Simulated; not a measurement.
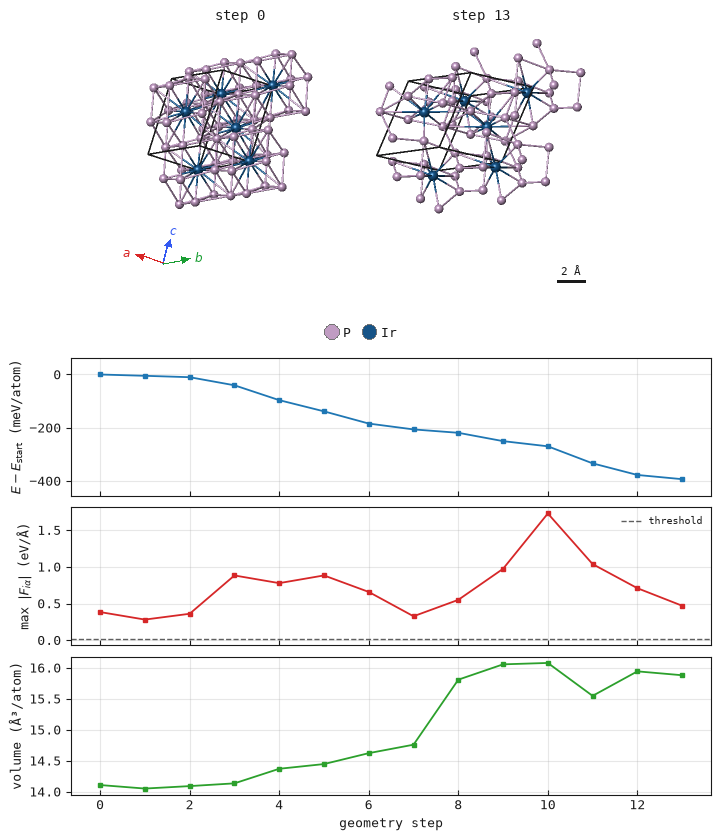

First and last geometry of a relaxation of crystalline P3Ir (built on the BiF3 (D0_3)_225 type) (coarse preliminary run), with the history of the run. A ball-and-stick model of the cell of the calculation, reduced to other axes, seen from a free direction. Lengths and directions refer to the drawn axes.

Method: DFT PBE, scalar-relativistic, plane waves, PAW. Settings: plane-wave cutoff 420 eV; k-point mesh 6 × 6 × 6; occupations gaussian; smearing width 0.1 eV; no spin polarisation; cell and atoms relaxed; force threshold 0.015 eV/Å; at most 120 steps.

Question: What do the curves and the structures tell?

Answer: The run was cut off at its time limit before it had confirmed the relaxation, so the last structure need not be the relaxed one. The energy falls by 393 meV per atom in 13 geometry steps. The largest force component goes from 0.38 to 0.47 eV/Å. Pressure: −0.10 GPa at the start and −0.90 GPa at the end. A P atom moves most relative to the cell: 1.16 Å roughly along [−2 −3 −1]. Largest moves by element: P 1.16 Å, Ir 0.59 Å. The volume changes by +12.6 %, with a 4.231 → 4.989 Å (+17.9 %), b 4.325 → 4.946 Å (+14.4 %), c 7.421 → 7.426 Å (+0.1 %), α 90.4° → 82.0°, β 105.5° → 110.3°, γ 119.0° → 131.8°. Among the contacts that change: P–P 2.653 → 4.426 Å, Ir–P 2.618 → 4.142 Å, P–P 2.635 → 4.095 Å, Ir–P 3.245 → 4.555 Å. Among the angles between lasting bonds that change: P–P–Ir 177.4° → 118.2°, P–P–Ir 56.6° → 115.0°, P–P–P 113.1° → 164.5°. The space group stays P1 (No. 1).

| step | E − E(0), meV/atom | largest force component, eV/Å | pressure, GPa | volume, Å³/atom |
| --- | --- | --- | --- | --- |
| 0 | 0.00 | 0.3834 | -0.10 | 14.108 |
| 1 | -4.90 | 0.2809 | 0.21 | 14.051 |
| 2 | -10.14 | 0.3603 | -0.10 | 14.091 |
| 3 | -40.52 | 0.8825 | 1.05 | 14.135 |
| 4 | -96.36 | 0.7778 | 0.44 | 14.370 |
| 5 | -138.40 | 0.8828 | 3.26 | 14.446 |
| 6 | -184.29 | 0.6578 | 1.83 | 14.622 |
| 7 | -206.27 | 0.3262 | 3.14 | 14.759 |
| 8 | -218.99 | 0.5498 | -3.07 | 15.808 |
| 9 | -250.29 | 0.9732 | -2.75 | 16.056 |
| 10 | -269.72 | 1.7271 | 0.07 | 16.078 |
| 11 | -333.73 | 1.0374 | 3.32 | 15.547 |
| 12 | -377.38 | 0.7088 | -0.54 | 15.943 |
| 13 | -393.18 | 0.4697 | -0.90 | 15.880 |

The PBE cell relaxation behind this (8 atoms in its input) was stopped at its time limit after 13 min of wall time on one thread of Intel Xeon Platinum 8259CL (Skylake/Cascade Lake), with a peak memory of 0.68 GiB. The command was `dft run input.yaml --threads 1 --pin off --max-ram 2560MiB --backend cpu --events-out ev --progress --plain --runs-dir out`. The host was shared, and the program was a development build.
